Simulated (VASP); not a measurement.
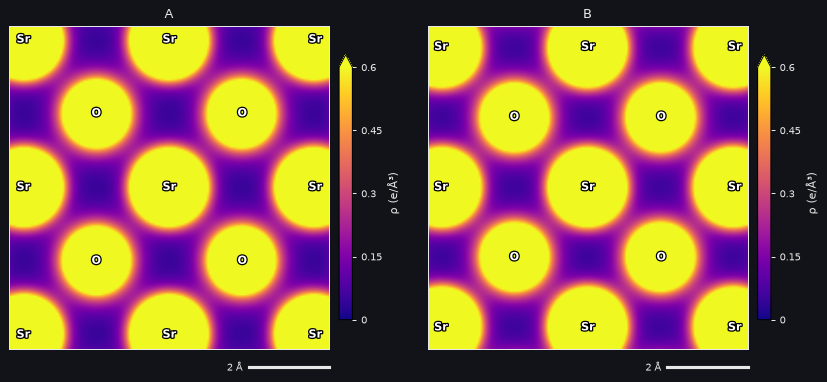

SrO. The valence pseudo-density of two cells that differ in size and shape, on the (011) plane of each (indices in the axes of the calculation cell), at one length scale and on one colour scale; one has 16.3 and the other 17.4 Å³ an atom.

Space group R-3m; started from the rocksalt prototype, which need not be the ambient phase.

All numbers below come from VASP 6.6.1, DFT, PBE, plane waves, PAW.

Core electrons are frozen (PAW), and the valence fields are smoothed inside the atomic spheres.

The larger cell:

```cif
data_structure
_symmetry_space_group_name_H-M 'P 1'
_symmetry_Int_Tables_number 1
_cell_length_a 3.6443
_cell_length_b 3.6443
_cell_length_c 3.6443
_cell_angle_alpha 60.740
_cell_angle_beta 60.740
_cell_angle_gamma 60.740
_cell_volume 34.80
loop_
_atom_site_label
_atom_site_type_symbol
_atom_site_fract_x
_atom_site_fract_y
_atom_site_fract_z
_atom_site_occupancy
Sr1 Sr 0.00000 0.00000 0.00000 1
O1 O 0.50000 0.50000 0.50000 1
```

The smaller cell: a = 3.667 Å, b = 3.667 Å, c = 3.667 Å, α = 57.05°, β = 57.05°, γ = 57.05°.

Which panel shows the smaller cell, and what does the compression change?

Panel B is the smaller cell, by 7 % in volume. From the larger cell to the smaller, the shortest Sr–O contact goes from 2.59 to 2.54 Å, and the density at its midpoint from 0.22 to 0.25 e/Å³; the pressure goes from 1.1 to 8 GPa; the Kohn–Sham gap goes from 3.3 eV to 3.1 eV.

Run times: of two timed runs behind this (PBE single point; inputs of 2 atoms), the shorter took 29 s of wall time and the longer 37 s, on one MPI rank of Intel Xeon Platinum 8488C. Launch command: `mpirun -np 1 vasp_std`. The hosts were shared with other jobs.
